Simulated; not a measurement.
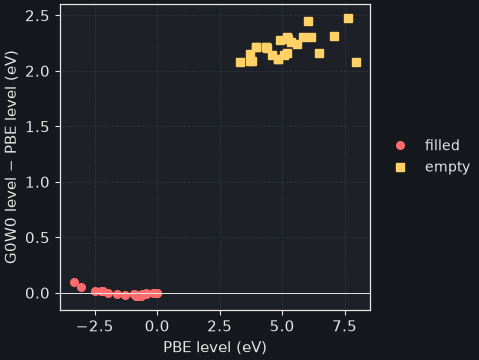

Change of each level from PBE to G0W0 against its PBE energy, both sets counted from their own valence top.

System: NaH (wurtzite type before relaxing), space group P6_3/mmc, 4 atoms in the cell, relaxed with r2SCAN; a = 3.953 Å, c = 4.828 Å (hexagonal axes). Starting point: PBE, built-in PAW set, no spin polarisation, no spin-orbit coupling, 6×6×4 k mesh, 420 eV cutoff, fixed occupations. Many-body step: G0W0 with empty bands 195, screening cutoff 120 eV and frequency treatment contour deformation.

**By how much does the gap open?**

Over the k points that were corrected, the smallest gap goes from 3.33 eV in PBE ((0.00, 0.17, 0.00) to K) to 5.40 eV in G0W0 ((0.00, 0.17, 0.00) to K), a change of +2.07 eV (+62 %).

**What are the quasiparticle weights at the band edges?**

The quasiparticle weight (renormalisation factor) lies between 0.73 and 0.82 for the top filled and first empty levels.

**Is the valence band stretched or squeezed?**

Down to 3.3 eV under the top, the filled levels keep their depth under the top to within 0.10 eV.

| k point | PBE direct gap (eV) | G0W0 direct gap (eV) |
| --- | --- | --- |
| K | 4.24 | 6.33 |
| L | 4.79 | 7.03 |
| (0.00, 0.17, 0.00) | 5.22 | 7.51 |

The k mesh is thin for GW. The usual form of NaH is rocksalt. Bands, cutoffs and mesh are finite, so these values aren't at the basis limit.

Run time: the run behind this (4 atoms in its input) took 71 s (wall time) on 2 threads of Intel Xeon 6975P-C (Granite Rapids), with a peak memory of 0.57 GiB. Launch command: `dft run input.yaml --threads 2 --pin off --max-ram 2211MiB --backend cpu --events-out ev --progress --plain --runs-dir out`. The host was shared with other jobs. The program was a development build.
